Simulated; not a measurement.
System: RbVCl₃.

```cif
data_structure
_symmetry_space_group_name_H-M 'P 1'
_symmetry_Int_Tables_number 1
_cell_length_a 10.0503
_cell_length_b 10.0503
_cell_length_c 10.0503
_cell_angle_alpha 90.000
_cell_angle_beta 90.000
_cell_angle_gamma 90.000
_cell_volume 1015.16
loop_
_atom_site_label
_atom_site_type_symbol
_atom_site_fract_x
_atom_site_fract_y
_atom_site_fract_z
_atom_site_occupancy
Rb1 Rb 0.25000 0.25000 0.25000 1
Rb2 Rb 0.25000 0.75000 0.75000 1
Rb3 Rb 0.75000 0.25000 0.75000 1
Rb4 Rb 0.75000 0.75000 0.25000 1
V1 V 0.00000 0.00000 0.50000 1
V2 V 0.00000 0.50000 0.00000 1
V3 V 0.50000 0.00000 0.00000 1
V4 V 0.50000 0.50000 0.50000 1
Cl1 Cl 0.00000 0.00000 0.25000 1
Cl2 Cl 0.00000 0.50000 0.75000 1
Cl3 Cl 0.50000 0.00000 0.75000 1
Cl4 Cl 0.50000 0.50000 0.25000 1
Cl5 Cl 0.00000 0.25000 0.00000 1
Cl6 Cl 0.00000 0.75000 0.50000 1
Cl7 Cl 0.50000 0.25000 0.50000 1
Cl8 Cl 0.50000 0.75000 0.00000 1
Cl9 Cl 0.25000 0.00000 0.00000 1
Cl10 Cl 0.25000 0.50000 0.50000 1
Cl11 Cl 0.75000 0.00000 0.50000 1
Cl12 Cl 0.75000 0.50000 0.00000 1
Rb5 Rb 0.25000 0.25000 0.75000 1
Rb6 Rb 0.25000 0.75000 0.25000 1
Rb7 Rb 0.75000 0.25000 0.25000 1
Rb8 Rb 0.75000 0.75000 0.75000 1
V5 V 0.00000 0.00000 0.00000 1
V6 V 0.00000 0.50000 0.50000 1
V7 V 0.50000 0.00000 0.50000 1
V8 V 0.50000 0.50000 0.00000 1
Cl13 Cl 0.00000 0.00000 0.75000 1
Cl14 Cl 0.00000 0.50000 0.25000 1
Cl15 Cl 0.50000 0.00000 0.25000 1
Cl16 Cl 0.50000 0.50000 0.75000 1
Cl17 Cl 0.00000 0.25000 0.50000 1
Cl18 Cl 0.00000 0.75000 0.00000 1
Cl19 Cl 0.50000 0.25000 0.00000 1
Cl20 Cl 0.50000 0.75000 0.50000 1
Cl21 Cl 0.25000 0.00000 0.50000 1
Cl22 Cl 0.25000 0.50000 0.00000 1
Cl23 Cl 0.75000 0.00000 0.00000 1
Cl24 Cl 0.75000 0.50000 0.50000 1
```

Space group Pm-3m; started from the cubic perovskite prototype, which need not be the ambient phase; Hubbard U of 1 eV on V d only; spin-polarised.

Method: DFT PBE+U, scalar-relativistic, plane waves, PAW.

> What can the converged valence pseudo-density, electron localisation function and spin density tell about the bonding?

V–Cl (2.51 Å): ρ is about 0.31 e/Å³ halfway; the ELF peaks at about 0.85 in the valence shell of Cl, 0.8 Å from its nucleus, and is about 0.35 at the midpoint.
Rb–Cl (3.55 Å): ρ is about 0.05 e/Å³ halfway; the ELF is about 0 at the midpoint: a closed-shell, largely ionic contact.
The spin density sits on V: +2.5 μB (×4) and −2.5 μB (×4) in one cell of 40 atoms: antiferromagnetic in this solution, which needn't be the ground state, with every nearest magnetic neighbour opposed. The cell of the calculation (10 atoms) carries 0.0 μB of net spin moment.

> Does the calculation give a band gap?

It is gapped, with a Kohn–Sham gap of 1.8 eV on the k-point mesh (the band edges may lie off the mesh, which would make the gap smaller).

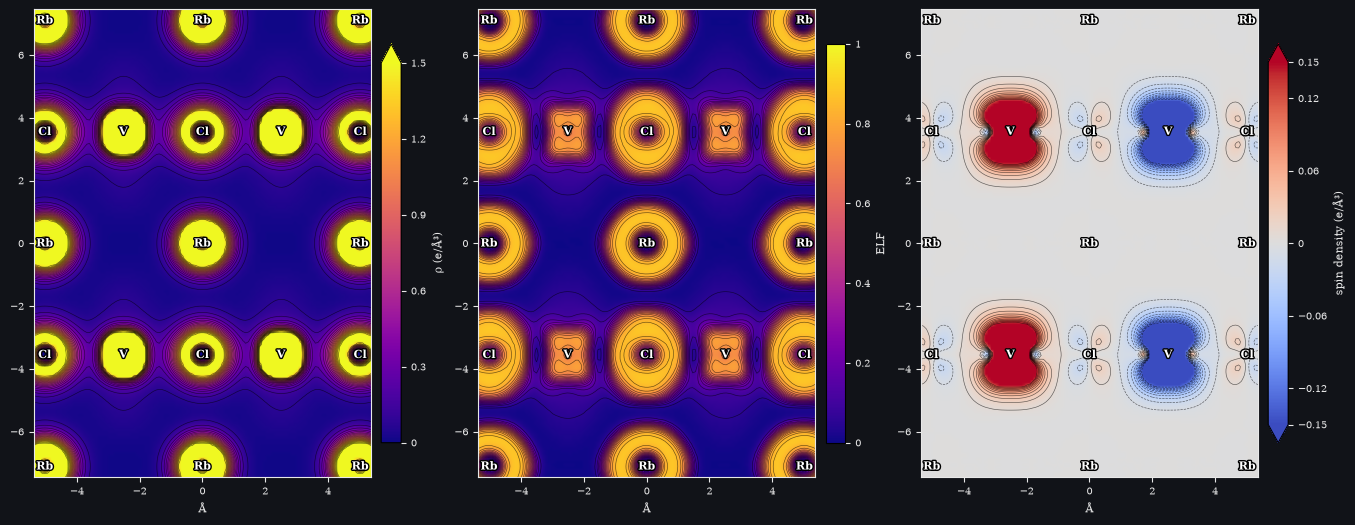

Computed valence pseudo-density, electron localisation function and spin density on the (011) plane of the cell of the magnetic structure, in this order. 

The density is the valence pseudo-density of a PAW calculation; it isn't the true density close to the nuclei.

The PBE+U single point behind this (10 atoms in its input) took 44 s on one thread of Arm Neoverse V1, with a peak memory of 0.92 GiB. The command was `dft run input.yaml --threads 1 --pin off --max-ram 2560MiB --backend cpu --events-out ev --progress --plain --runs-dir out`. The host was shared with other jobs. The program was a development build.
